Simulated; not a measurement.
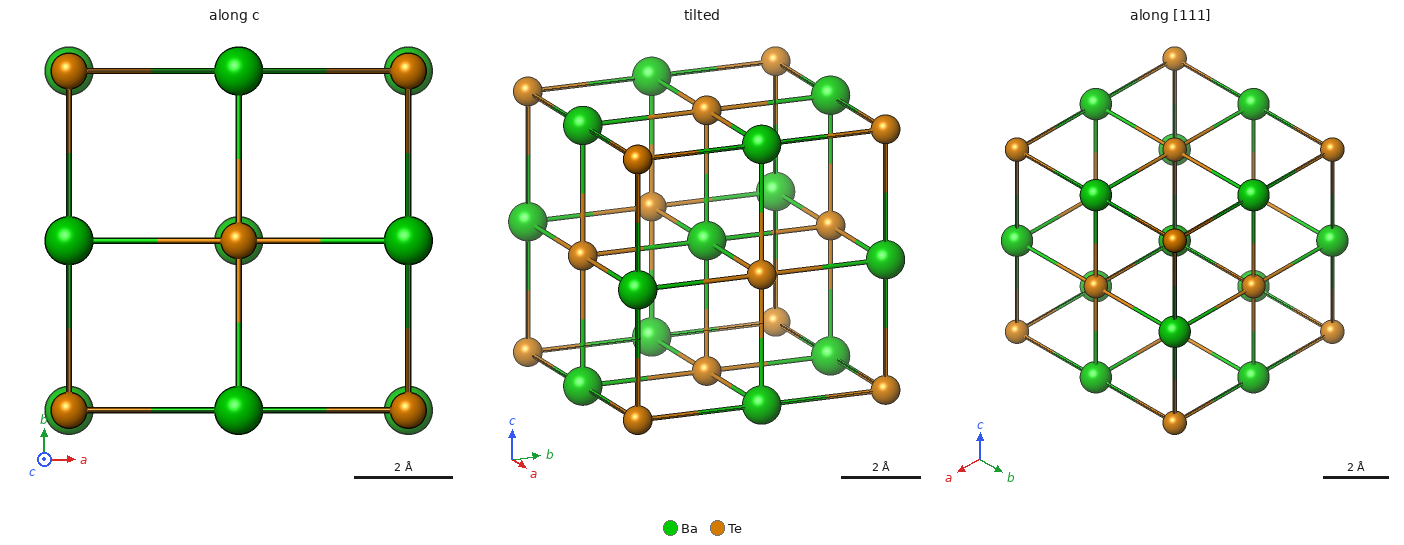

A ball-and-stick rendering, viewed along the c axis, slightly off an axis and along [111]. Atoms at the boundary of the conventional unit cell (the box) are drawn once for each face, edge or corner they touch.

Treated as bonds: Ba–Te up to 4.37 Å (cut-off distances).

Question: Count the atoms and give the formula.

Answer: BaTe. The cell holds 4 Ba, 4 Te, counting shared atoms by their share.

Question: Which Bravais lattice does it have?

Answer: Face-centred cubic.

Question: Which space group does it belong to?

Answer: Fm-3m (No. 225), with Ba on 4b and Te on 4a.

Question: Name the structure type.

Answer: Rock salt (NaCl type).

Question: What extended units do the bonds make?

Answer: The bonds build a three-dimensional framework.

The structure was taken from a structure type known for this compound. The cell was then set to another volume. An electronic-structure calculation with the program was run on it.

Run time: the PBEsol single point behind this (2 atoms in its input) took 1.7 s (wall time) on 4 threads (processor not recorded). The program was a development build.
